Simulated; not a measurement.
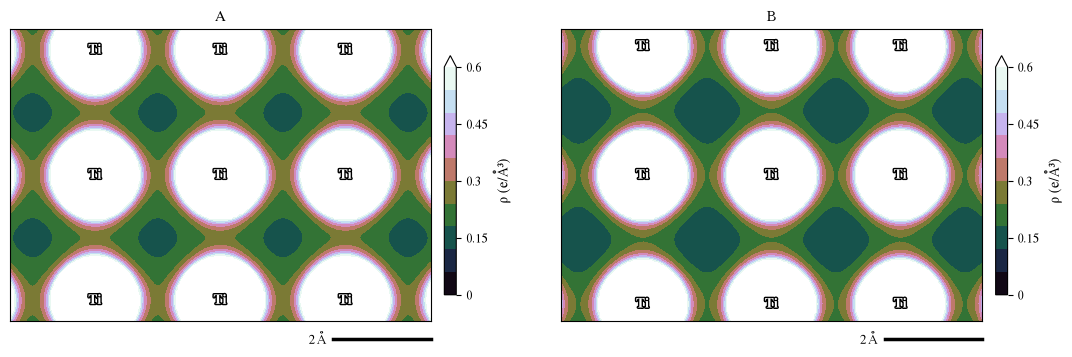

Ti. The valence charge density (pseudo) of two cells that differ in size, on the (010) plane of each (indices in the axes of the calculation cell), at one length scale and on one colour scale: B has 18.7 Å³ an atom and A 17.1.

Theory: DFT, r2SCAN, plane waves (500 eV) with PAW, scalar-relativistic.

Core electrons are frozen (PAW), and the valence fields are smoothed inside the atomic spheres.

### What changes from the larger cell to the smaller?

From the larger cell to the smaller, the shortest Ti–Ti contact goes from 2.65 to 2.58 Å, and the density at its midpoint from 0.23 to 0.27 e/Å³; the pressure goes from 2.6 to 11 GPa.

Cost: of two timed runs behind this (r2SCAN equation of state), the shorter took 6.8 s of wall time and the longer 7 s, on 2 threads of Intel Xeon Platinum 8259CL (Skylake/Cascade Lake). Shared hosts; development build.
